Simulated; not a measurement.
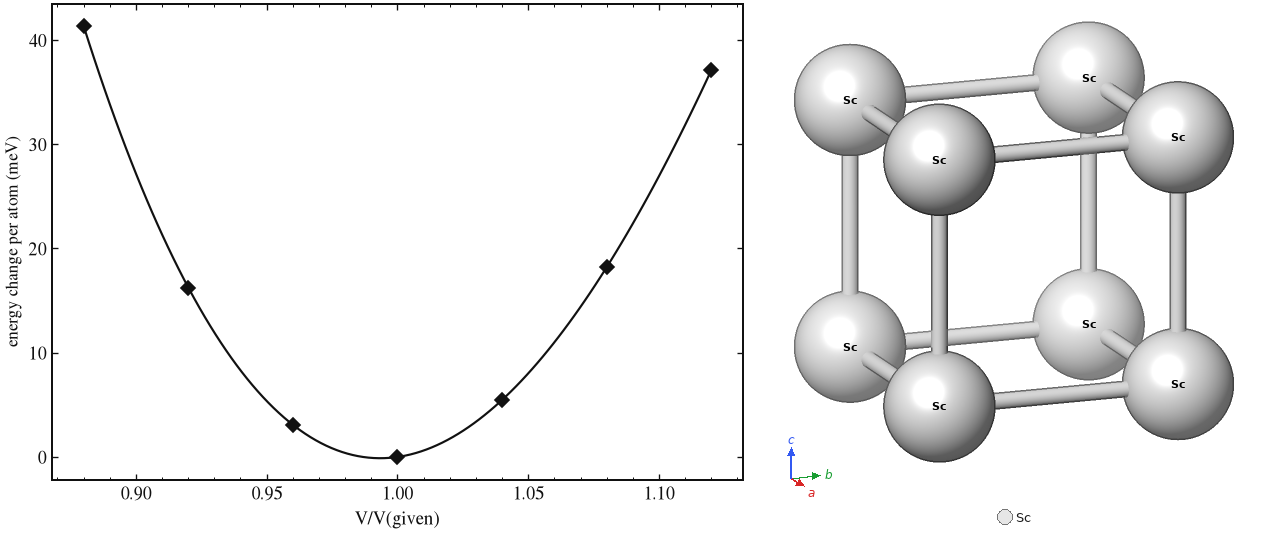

Plotted: energy change per atom against V/V(given) for Sc, space group Pm-3m (No. 221). The conventional cell is drawn beside the plot.

The given structure:
```yaml
crystal:
  lattice:
    - [2.99872, 0.00000, 0.00000]
    - [0.00000, 2.99872, 0.00000]
    - [0.00000, 0.00000, 2.99872]
  atoms:
    - { symbol: Sc, position: [0.00000, 0.00000, 0.00000] }
```

Computed with an electronic-structure code: plane-wave DFT, scalar-relativistic PAW made under PBE with cores redone for the functional, no dispersion; the given relaxed cell is scaled uniformly, energy at zero smearing counts from the unscaled cell, pressure at the given Fermi-Dirac smearing is positive in compression. Level: BLYP, no spin polarisation.

- wave cutoff: 420 eV
- smearing width: 0.1 eV
- k mesh: 12×12×12

V(given) is 26.97 Å³/atom.

This calculation gives: equilibrium volume 26.79 Å³/atom and bulk modulus 32.4 GPa.

Now the level changes from BLYP to RPBE, each curve being scaled from that level's own relaxed cell. What happens?

The equilibrium volume rises from 26.79 to 27.46 Å³/atom (+2.5 %) and the bulk modulus hardly changes (32.4 and 32.8 GPa).

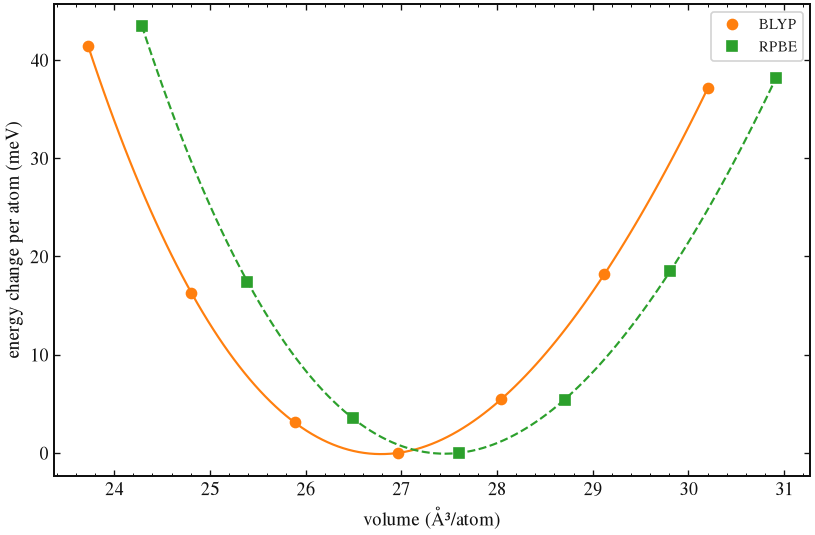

The two results together.

V0 and the bulk modulus come from third-order Birch–Murnaghan fits.

Wall times: RPBE equation of state (7 runs), 0.54 to 1.1 s each; BLYP equation of state (7 runs), 0.6 to 0.82 s each. They ran on 2 threads (processor not recorded). Each time covers all that its run computed. The program was a development build.
